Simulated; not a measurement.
System: GeSe (wurtzite type before relaxing), space group P6_3mc (No. 186), 4 atoms in the cell, relaxed with r2SCAN; a = 4.759 Å, c = 5.831 Å (hexagonal axes). Starting point: PBE, built-in PAW set, no spin polarisation, no spin-orbit coupling, 6×6×2 k mesh, 420 eV cutoff, fixed occupations. Many-body step: G0W0 with empty bands 185, screening cutoff 80 eV and frequency treatment contour deformation.

In PBE the smallest gap over these k points is 0.92 eV, with direct gaps of 1.39 eV at H, 2.29 eV at L and 2.41 eV at (0.00, 0.17, 0.00).

Q: What does G0W0 give?

A: Over the k points that were corrected, the smallest gap goes from 0.92 eV in PBE (H to (0.00, 0.17, 0.00)) to 0.98 eV in G0W0 (H to (0.00, 0.17, 0.00)), a change of +0.06 eV (+6 %). Counted from the valence top, the lowest empty level moves by +0.16 eV at H, +0.20 eV at L and +0.06 eV at (0.00, 0.17, 0.00); over the 10 points that were corrected the shifts run from +0.05 to +0.22 eV: a spread of 0.17 eV on a mean of 0.14 eV, so one scissor shift doesn't describe this level. Only two empty levels a point were corrected, so a higher one could drop under them. The top filled level also moves against the valence top, by −0.19 eV at Γ. Down to 2.2 eV under the top, the filled levels drop by about 0.07 eV more for each eV of depth, so the valence band is stretched by about 7 %.

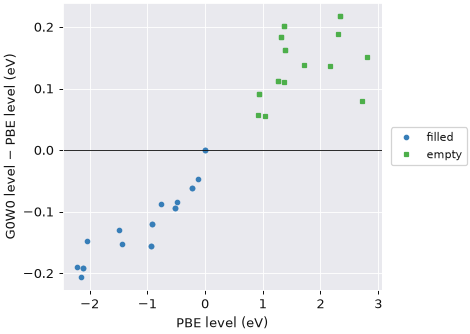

Change of each level from PBE to G0W0 against its PBE energy, both sets counted from their own valence top.

```
           k point  PBE direct gap (eV)  G0W0 direct gap (eV)
                 H                 1.39                  1.55
                 L                 2.29                  2.65
(0.00, 0.17, 0.00)                 2.41                  2.60
```

The k mesh is coarse (spacing up to 0.54 Å⁻¹), so the values aren't converged. Spin-orbit coupling is left out, which matters for Se and Ge. The usual form of GeSe is layered orthorhombic. Bands, cutoffs and mesh are finite, so these values aren't at the basis limit.

The run behind this (4 atoms in its input) took 3.3 min of wall time on 2 threads of Arm Neoverse V1, with a peak memory of 0.7 GiB. Launch command: `dft run input.yaml --threads 2 --pin off --max-ram 3686MiB --backend cpu --events-out ev --progress --plain --runs-dir out`. The host was shared, so the time is rough. The program was a development build.
